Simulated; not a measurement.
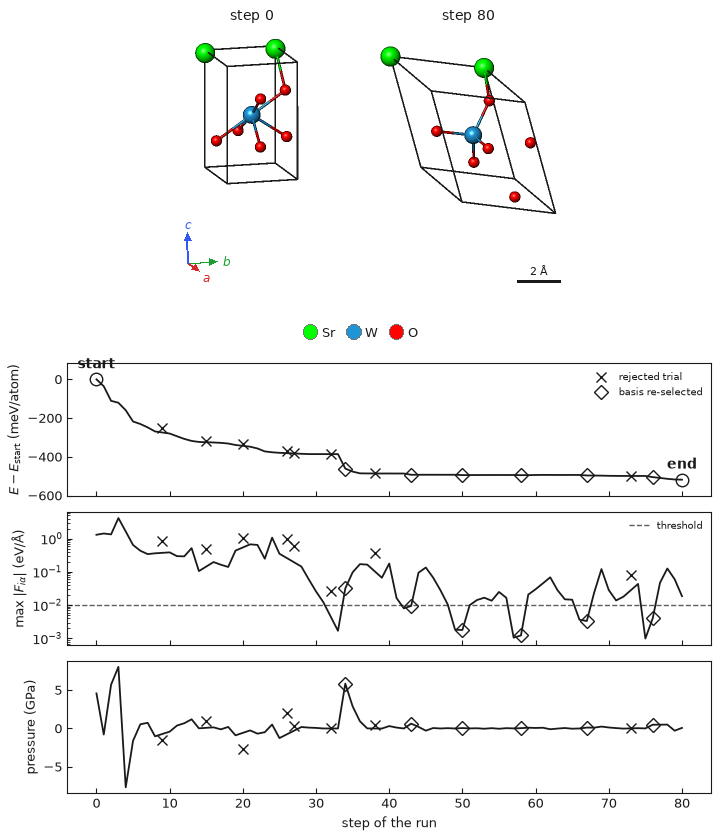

First and last geometry of a relaxation of solid SrWO4 (built on the NaHoF4-123 type type), with the history of the run. The picture is a ball-and-stick view of the cell of the calculation, reduced to other axes, seen slightly off an axis. Lengths and directions refer to the drawn axes.

Case: shaken.

These are results of DFT, PBEsol, plane waves, PAW, not measurements. Settings: plane-wave cutoff 420 eV; k-point mesh 6 × 6 × 4; occupations fermi dirac; smearing width 0.05 eV; no spin polarisation; cell and atoms relaxed; force threshold 0.01 eV/Å; at most 120 steps.

Read the history and describe the run.

The run was cut off at its time limit before the relaxation converged, so the last structure is only a point on the way. After 66 accepted moves (80 points after the start) the energy has fallen by 518 meV per atom. Largest force component: 1.3 eV/Å at the start, 0.019 eV/Å at the end. Pressure: 4.56 GPa at the start and 0.07 GPa at the end. The line search rejected the trial steps at points 9, 15, 20, 26, 27, 32, 38, 73 of the run, counted from 0. At 6 points the geometry stayed and the basis and grid were re-selected for the new cell (energy shift of 74.7 meV per atom at most each time). The largest move relative to the cell is that of an O atom, 1.47 Å along [3 1 −2]. Largest moves by element: O 1.47 Å, Sr 0.22 Å, W 0.03 Å. The volume changes by +37.6 %, with a 3.438 → 4.512 Å (+31.2 %), b 3.475 → 4.537 Å (+30.5 %), c 5.674 → 5.442 Å (−4.1 %), α 90.9° → 112.9°, β 90.1° → 112.9°, γ 90.1° → 73.1°. Near-neighbour distances that change, for instance: O–W 2.123 → 4.287 Å, O–W 2.163 → 4.298 Å, O–Sr 2.318 → 3.950 Å, O–Sr 4.417 → 2.871 Å. New near contacts form, among them: O–Sr (4.25 → 2.88 Å), O–Sr (4.42 → 2.87 Å). Near contacts open, among them: O–Sr (2.32 → 3.95 Å), O–Sr (2.53 → 3.92 Å), O–W (2.05 → 2.76 Å), O–W (2.07 → 2.74 Å). Bond angles that change, for instance: O–W–O 174.5° → 110.2°, O–W–O 172.6° → 109.7°, Sr–O–Sr 87.7° → 131.8°. The space group stays P1 (No. 1).

Run time: the PBEsol relaxation behind this (6 atoms in its input) was stopped at its time limit after 25 min of wall time on 2 threads of AMD EPYC 7571, with a peak memory of 0.53 GiB. Command: `dft run input.yaml --threads 2 --pin off --max-ram 2211MiB --backend cpu --events-out ev --progress --plain --runs-dir out`. The host was shared with other jobs. The program was a development build.
